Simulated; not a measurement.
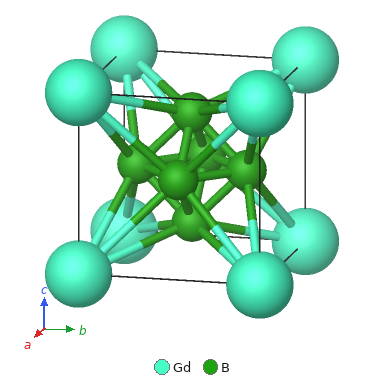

System: GdB₆, space group Pm-3m (No. 221) (cell built by us, not taken from a database). The picture shows the conventional cell.

Starting cell:
```
Gd B
1.0
     4.04996    0.00000    0.00000
     0.00000    4.04996    0.00000
     0.00000    0.00000    4.04996
Gd B
1 6
Direct
  0.00000 0.00000 0.00000
  0.19919 0.50000 0.50000
  0.80081 0.50000 0.50000
  0.50000 0.50000 0.19919
  0.50000 0.50000 0.80081
  0.50000 0.19919 0.50000
  0.50000 0.80081 0.50000
```

Input of one of the runs behind the figure:
```
crystal:
  lattice:
    - [4.0499626586, 0.0, 0.0]
    - [0.0, 4.0499626586, 0.0]
    - [0.0, 0.0, 4.0499626586]
  atoms:
    - { symbol: Gd, position: [0.0, 0.0, 0.0], spin: 7.71 }
    - { symbol: B, position: [0.1990846339, 0.5, 0.5] }
    - { symbol: B, position: [0.8009153661, 0.5, 0.5] }
    - { symbol: B, position: [0.5, 0.5, 0.1990846339] }
    - { symbol: B, position: [0.5, 0.5, 0.8009153661] }
    - { symbol: B, position: [0.5, 0.1990846339, 0.5] }
    - { symbol: B, position: [0.5, 0.8009153661, 0.5] }
basis:
  ecutwfc: 420
  ecutrho_ratio: 4
kpoints:
  mp_grid: { grid: [6, 6, 6] }
hamiltonian:
  xc: lda
  hubbard:
    sites:
      - { species: Gd, l: f, u_eff: 6.0, starting_ns: start.occupation_matrices }
    ns_hold: { iters: 6 }
scf:
  occupations: { method: gaussian, width: 0.05 }
  lower_state_search: "off"
output:
  forces: true
  stress: true
  eigenvalues: true
  populations: true
magnetization:
  spin_polarized: true
relax:
  f_tol: 0.01
  max_steps: 40
```

Launched with:
```bash
dft run input.yaml --threads 8 --pin off --max-ram 12288MiB --backend cpu --events-out ev --progress --plain --runs-dir out
```

How it was computed, with an electronic-structure code: plane-wave density functional theory, PAW datasets, Gaussian smearing 0.05 eV: equation of state, the given zero-pressure cell scaled in volume with shape and atoms relaxed (as far as symmetry leaves them free). Level: LDA+U, collinear spin. Hubbard U_eff: Gd 6 eV. The state reached is ferromagnetic.

exact exchange fraction 0; fraction rule fixed; exchange screening 0 1/Å; wave cutoff 420 eV; k mesh 6×6×6.

V(given) is 9.49 Å³/atom.

Predict the energy above the given cell and pressure against V/V(given). The V/V(given) takes the values 0.96, 0.98, 1.00, 1.02, 1.04.

The energy above the given cell is 9.46 meV/atom at V/V(given) 0.96 and 8.27 meV/atom at 1.04; the lowest computed point is at V/V(given) 1.00 (0.00 meV/atom). The pressure falls from 8.25 GPa at V/V(given) 0.96 to −6.81 GPa at 1.04, and changes sign near 1.00. The bulk modulus is 187 GPa. The bulk modulus pressure slope is 3.41.

| V/V(given) | energy above the given cell (meV/atom) | pressure (GPa) |
| --- | --- | --- |
| 0.96 | 9.46 | 8.25 |
| 0.98 | 2.30 | 3.95 |
| 1.00 | 0.00 | 0.03 |
| 1.02 | 2.10 | −3.54 |
| 1.04 | 8.27 | −6.81 |

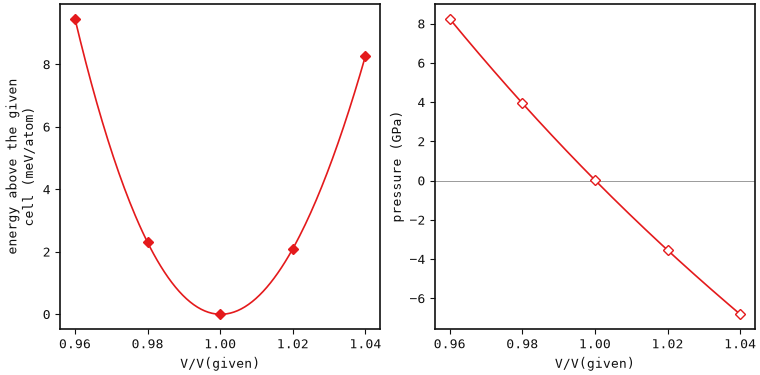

Keep in mind: filled bands differ between k-points; no spin-orbit coupling, which matters for these elements; state of the open shells carried from another run.

Cost: 5 of the runs behind this (LDA+U relaxation; inputs of 7 atoms) needed 2.9 to 3.6 s of wall time each (median 3.3 s), on 8 threads of Arm Neoverse V2. The hosts were shared with other jobs. The program was a development build.
